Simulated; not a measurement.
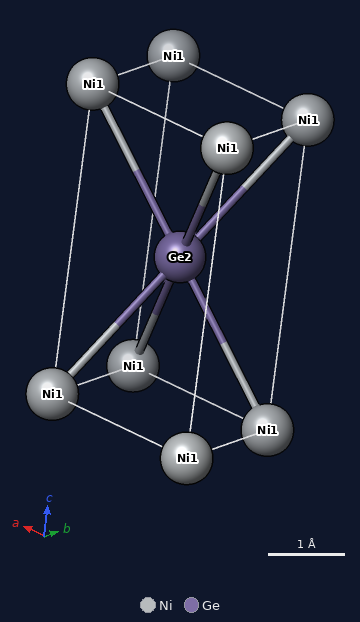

The input geometry of the first run (ball-and-stick view of the reduced cell, seen slightly off an axis; atoms are numbered from 1 in the order of the input). An atom can appear more than once, as a periodic image. Near neighbours in the periodic cell (some may lie outside the picture): Ni has 6 Ge at 2.57 Å; Ge has 6 Ni at 2.57 Å.

**Two runs on NiGe**

System: NiGe (R-3m, 2 atoms in the cell).
Method of the first run: DFT r2SCAN, scalar-relativistic, plane waves, PAW, no spin polarisation.

The structure was built on a prototype by a generator; it need not be a known phase. Text and figures count atoms from 1; the logs count them from 0 in places.

## Input, the first run
```yaml
crystal:
  lattice:
    - [1.5406725529, 1.5406725529, 3.620057261]
    - [1.5406725529, 3.620057261, 1.5406725529]
    - [3.620057261, 1.5406725529, 1.5406725529]
  atoms:
    - { symbol: Ni, position: [0.0, 0.0, 0.0] }
    - { symbol: Ge, position: [0.5, 0.5, 0.5] }
basis:
  ecutwfc: 500
kpoints:
  mp_grid: { grid: [18, 18, 18] }
hamiltonian:
  xc: r2scan
scf:
  occupations: { method: gaussian, width: 0.1 }
  lower_state_search: "off"
output:
  forces: true
  stress: true
  eigenvalues: true
```

Command:
```bash
dft run input.yaml --threads 1 --pin off --max-ram 2560MiB --backend cpu --events-out ev --progress --plain --runs-dir out
```

Hardware: 1 thread of Intel Xeon @ 2.50GHz (Skylake/Cascade Lake), 189 GiB of memory available, shared host.

## Output, shortened to warnings, some set-up lines, iterations and results (the first run)
```
Basis set: ecut = 500 eV, 765 PW (Γ), FFT grids on a1−a3, a2−a3, a3, exchange–correlation on 96×96×128 points (64 copies of the dense FFT grid, shifted against one another)
Symmetry: 12 space group operations
k-points: 580 of 5832
Initial density: superposition of atomic densities (neutral atoms: chi_scale 0, normalization atom), corrected by the library's trained network
[...]
SCF iter   1: F=-10147.888769 eV  HF=-10148.003498 eV  |F-HF|=1.15e-1  |Δ(HF+E_count)|=         —  Δρ=3.25e-2  dr2=2.28e-1  dr2_τ=4.05e-2  ethr=1.77e-3  ⟨swp⟩=4.4  Hψ=46887  …
SCF iter   2: F=-10147.883036 eV  HF=-10148.075716 eV  |F-HF|=1.93e-1  |Δ(HF+E_count)|=   7.22e-2  Δρ=3.02e-2  dr2=1.65e-1  dr2_τ=1.41e-3  ethr=7.11e-4  ⟨swp⟩=2.4  Hψ=24045  …
SCF iter   3: F=-10148.039363 eV  HF=-10148.055080 eV  |F-HF|=1.57e-2  |Δ(HF+E_count)|=   2.06e-2  Δρ=1.03e-2  dr2=2.28e-2  dr2_τ=9.51e-5  ethr=5.14e-4  ⟨swp⟩=2.0  Hψ=18920  …
SCF iter   4: F=-10148.052906 eV  HF=-10148.052895 eV  |F-HF|=1.12e-5  |Δ(HF+E_count)|=   2.18e-3  Δρ=2.47e-3  dr2=8.92e-4  dr2_τ=3.20e-5  ethr=7.13e-5  ⟨swp⟩=1.0  Hψ=17673  …
SCF iter   5: F=-10148.053114 eV  HF=-10148.053234 eV  |F-HF|=1.20e-4  |Δ(HF+E_count)|=   3.39e-4  Δρ=1.72e-3  dr2=6.03e-4  dr2_τ=3.81e-6  ethr=2.79e-6  ⟨swp⟩=2.0  Hψ=20734  …
SCF iter   6: F=-10148.053397 eV  HF=-10148.053427 eV  |F-HF|=3.08e-5  |Δ(HF+E_count)|=   1.93e-4  Δρ=7.88e-4  dr2=1.28e-4  dr2_τ=1.43e-6  ethr=1.88e-6  ⟨swp⟩=2.0  Hψ=17819  …
SCF iter   7: F=-10148.053440 eV  HF=-10148.053453 eV  |F-HF|=1.31e-5  |Δ(HF+E_count)|=   2.54e-5  Δρ=3.85e-4  dr2=2.86e-5  dr2_τ=1.03e-7  ethr=3.99e-7  ⟨swp⟩=1.6  Hψ=14715  …
SCF iter   8: F=-10148.053451 eV  HF=-10148.053453 eV  |F-HF|=2.16e-6  |Δ(HF+E_count)|=   2.98e-7  Δρ=1.04e-4  dr2=2.56e-6  dr2_τ=9.79e-9  ethr=8.92e-8  ⟨swp⟩=2.0  Hψ=16201  …
SCF iter   9: F=-10148.053453 eV  HF=-10148.053453 eV  |F-HF|=1.41e-7  |Δ(HF+E_count)|=   2.52e-7  Δρ=2.09e-5  dr2=2.11e-7  dr2_τ=1.51e-9  ethr=8.00e-9  ⟨swp⟩=1.4  Hψ=13883  …
SCF iter  10: F=-10148.053453 eV  HF=-10148.053453 eV  |F-HF|=1.41e-8  |Δ(HF+E_count)|=   2.16e-8  Δρ=6.19e-6  dr2=1.77e-8  dr2_τ=4.43e-11  ethr=3.13e-10  ⟨swp⟩=4.2  Hψ=42451 …
SCF 1 converged in 10 iterations: F = -10148.053453 eV  dr2 = 1.77e-8
SCF converged after 10 iterations
Free energy (F): -10148.053453 eV
Harris-Foulkes:  -10148.053453 eV  (|F-HF|=1.41e-8)
Internal energy: -10148.044983 eV  (E = F + TS)
E sigma→0 (E₀):  -10148.049218 eV
Entropy (-TS):   -0.008470 eV (-4.235 meV/atom)
Fermi energy:    13.921233 eV
--- Per-component energies (eV) ---
  E_band       = -459.668505
  E_kinetic    = 393.395922
  E_local      = -5936.902724  (includes V_loc(G=0)·N_el)
  E_nonlocal   = 1066.727225
  E_hartree    = 2542.494979
  E_xc         = -146.361823
  E_vxc        = -182.722800  (∫ρ·V_xc dr)
  E_paw        = -3684.418411  (= ΣΔE_a)
  E_vpaw       = -897.517052  (= ΣTr[D̂ρ^β])
  E_aug_tail   = 0.000251  (compensation charges beyond the density's cutoff)
  E_vtau       = 12.354830  (kinetic-family band-sum trace: ∫τ·v_τ [+ j·A + Jᵃ·Aᵃ] dr)
  E_ewald      = -4381.594566
  E_core_change = -1.385834  (= ΣΔE_core)
  E_smearing   = -0.008470  (= −TS)
  E_closure    = 0.000000  (closes the sum)
  Σ components = -10148.053453   (vs F -10148.053453, Δ=0.00e0)
--- Forces (eV/Å), atoms counted from 1 ---
  atom   1  Ni    -0.00000000    -0.00000000    -0.00000000
  atom   2  Ge     0.00000000     0.00000000    -0.00000000
  max |Σ_I F_I| component: 1.21e-29 eV/Å
--- Stress (GPa, compression-positive) ---
      -13.158479      -1.549927      -1.549927
       -1.549927     -13.158479      -1.549927
       -1.549927      -1.549927     -13.158479
  P = ⅓ Tr σ = -13.1585 GPa (-131.585 kbar)
```

For the second run the input was changed thus:
```diff
-    - [1.5406725529, 1.5406725529, 3.620057261]
-    - [1.5406725529, 3.620057261, 1.5406725529]
-    - [3.620057261, 1.5406725529, 1.5406725529]
+    - [1.5126540919, 1.5126540919, 3.5542233933]
+    - [1.5126540919, 3.5542233933, 1.5126540919]
+    - [3.5542233933, 1.5126540919, 1.5126540919]
```

How does the second run compare with the first run?

With the same functional and potentials, the second run lies 51.3 meV per atom lower. The pressure goes from −13.16 to −7.71 GPa. The volume per atom goes from 14.49 to 13.71 Å³. The cell is scaled evenly with the atoms at fixed fractional positions, so −ΔP/Δ ln V estimates the bulk modulus midway between the two volumes: about 99 GPa. The SCF takes 9 iterations against 10. The plane waves at Γ go from 765 to 679.

## Output, shortened to warnings, some set-up lines, iterations and results (the second run)
```
Basis set: ecut = 500 eV, 679 PW (Γ), FFT grids on a1−a3, a2−a3, a3, exchange–correlation on 96×96×128 points (64 copies of the dense FFT grid, shifted against one another)
Symmetry: 12 space group operations
k-points: 580 of 5832
Initial density: superposition of atomic densities (neutral atoms: chi_scale 0, normalization atom), corrected by the library's trained network
[...]
SCF iter   1: F=-10148.017643 eV  HF=-10148.098998 eV  |F-HF|=8.14e-2  |Δ(HF+E_count)|=         —  Δρ=3.11e-2  dr2=1.94e-1  dr2_τ=4.30e-2  ethr=1.77e-3  ⟨swp⟩=4.6  Hψ=47021  …
SCF iter   2: F=-10148.039258 eV  HF=-10148.172473 eV  |F-HF|=1.33e-1  |Δ(HF+E_count)|=   7.35e-2  Δρ=2.58e-2  dr2=1.10e-1  dr2_τ=1.18e-3  ethr=6.05e-4  ⟨swp⟩=2.3  Hψ=24111  …
SCF iter   3: F=-10148.143900 eV  HF=-10148.157590 eV  |F-HF|=1.37e-2  |Δ(HF+E_count)|=   1.49e-2  Δρ=9.92e-3  dr2=1.99e-2  dr2_τ=8.39e-5  ethr=3.43e-4  ⟨swp⟩=2.0  Hψ=19115  …
SCF iter   4: F=-10148.155798 eV  HF=-10148.155596 eV  |F-HF|=2.02e-4  |Δ(HF+E_count)|=   1.99e-3  Δρ=2.12e-3  dr2=6.22e-4  dr2_τ=2.78e-5  ethr=6.23e-5  ⟨swp⟩=1.0  Hψ=17283  …
SCF iter   5: F=-10148.155783 eV  HF=-10148.155908 eV  |F-HF|=1.25e-4  |Δ(HF+E_count)|=   3.12e-4  Δρ=1.76e-3  dr2=5.74e-4  dr2_τ=3.51e-6  ethr=1.94e-6  ⟨swp⟩=2.1  Hψ=21626  …
SCF iter   6: F=-10148.156032 eV  HF=-10148.156088 eV  |F-HF|=5.52e-5  |Δ(HF+E_count)|=   1.80e-4  Δρ=9.03e-4  dr2=1.52e-4  dr2_τ=8.76e-7  ethr=1.80e-6  ⟨swp⟩=2.0  Hψ=17800  …
SCF iter   7: F=-10148.156105 eV  HF=-10148.156108 eV  |F-HF|=2.87e-6  |Δ(HF+E_count)|=   2.01e-5  Δρ=2.57e-4  dr2=1.32e-5  dr2_τ=1.81e-7  ethr=4.75e-7  ⟨swp⟩=2.1  Hψ=16505  …
SCF iter   8: F=-10148.156108 eV  HF=-10148.156108 eV  |F-HF|=3.36e-8  |Δ(HF+E_count)|=   8.90e-8  Δρ=3.83e-5  dr2=4.62e-7  dr2_τ=2.86e-9  ethr=4.14e-8  ⟨swp⟩=2.0  Hψ=15908  …
SCF iter   9: F=-10148.156108 eV  HF=-10148.156108 eV  |F-HF|=4.38e-9  |Δ(HF+E_count)|=   2.07e-7  Δρ=6.59e-6  dr2=1.10e-8  dr2_τ=3.69e-10  ethr=3.13e-10  ⟨swp⟩=6.1  Hψ=57448 …
SCF 1 converged in 9 iterations: F = -10148.156108 eV  dr2 = 1.10e-8
SCF converged after 9 iterations
Free energy (F): -10148.156108 eV
Harris-Foulkes:  -10148.156108 eV  (|F-HF|=4.38e-9)
Internal energy: -10148.148047 eV  (E = F + TS)
E sigma→0 (E₀):  -10148.152078 eV
Entropy (-TS):   -0.008061 eV (-4.031 meV/atom)
Fermi energy:    14.975882 eV
--- Per-component energies (eV) ---
  E_band       = -430.540969
  E_kinetic    = 395.146963
  E_local      = -5804.768045  (includes V_loc(G=0)·N_el)
  E_nonlocal   = 1066.417175
  E_hartree    = 2490.651181
  E_xc         = -147.350787
  E_vxc        = -184.209274  (∫ρ·V_xc dr)
  E_paw        = -3684.105349  (= ΣΔE_a)
  E_vpaw       = -896.890166  (= ΣTr[D̂ρ^β])
  E_aug_tail   = 0.000244  (compensation charges beyond the density's cutoff)
  E_vtau       = 12.460441  (kinetic-family band-sum trace: ∫τ·v_τ [+ j·A + Jᵃ·Aᵃ] dr)
  E_ewald      = -4462.753594
  E_core_change = -1.385834  (= ΣΔE_core)
  E_smearing   = -0.008061  (= −TS)
  E_closure    = -0.000000  (closes the sum)
  Σ components = -10148.156108   (vs F -10148.156108, Δ=0.00e0)
--- Forces (eV/Å), atoms counted from 1 ---
  atom   1  Ni     0.00000000     0.00000000     0.00000000
  atom   2  Ge    -0.00000000    -0.00000000    -0.00000000
  max |Σ_I F_I| component: 5.89e-29 eV/Å
--- Stress (GPa, compression-positive) ---
       -7.714814      -0.911869      -0.911869
       -0.911869      -7.714814      -0.911869
       -0.911869      -0.911869      -7.714814
  P = ⅓ Tr σ = -7.7148 GPa (-77.148 kbar)
```

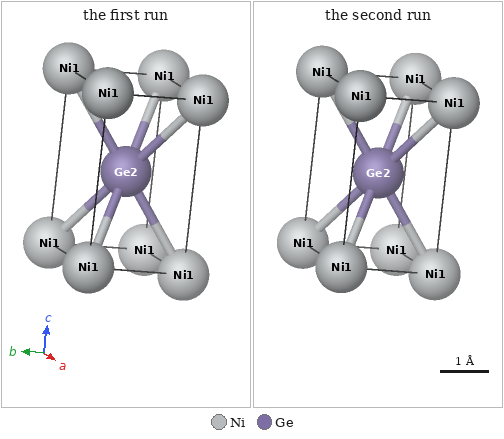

The two input geometries at one scale (ball-and-stick view of the reduced cell, seen slightly off an axis). The atoms keep their places relative to the cell (all moves are under 0.005 Å). The volume changes by −5.4 %, with a = b 2.941 → 2.887 Å (−1.8 %), c 4.225 → 4.148 Å (−1.8 %). Among the contacts that change: Ni1–Ge2 2.574 → 2.527 Å.

## The two runs side by side

| quantity | the first run | the second run |
| --- | --- | --- |
| outcome | converged | converged |
| free energy per atom (eV) | −5074.0267 | −5074.0781 |
| energy per atom, smearing taken to zero (eV) | −5074.0246 | −5074.0760 |
| gap on the mesh (eV) | 0.00 | 0.00 |
| pressure (GPa) | −13.16 | −7.71 |
| volume per atom (Å³) | 14.49 | 13.71 |
| largest force (eV/Å) | 0.000 | 0.000 |
| SCF iterations | 10 | 9 |
| irreducible k-points | 580 | 580 |
| plane waves at Γ | 765 | 679 |
| wall time (shared host) | 81 s | 78 s |

For both runs: The run has no spin polarisation, so a magnetic state may lie lower. For the first run: The cell is under a tension of 13.2 GPa at this level, so it is not at its volume of zero pressure. For the second run: The cell is under a tension of 7.7 GPa at this level, so it is not at its volume of zero pressure.
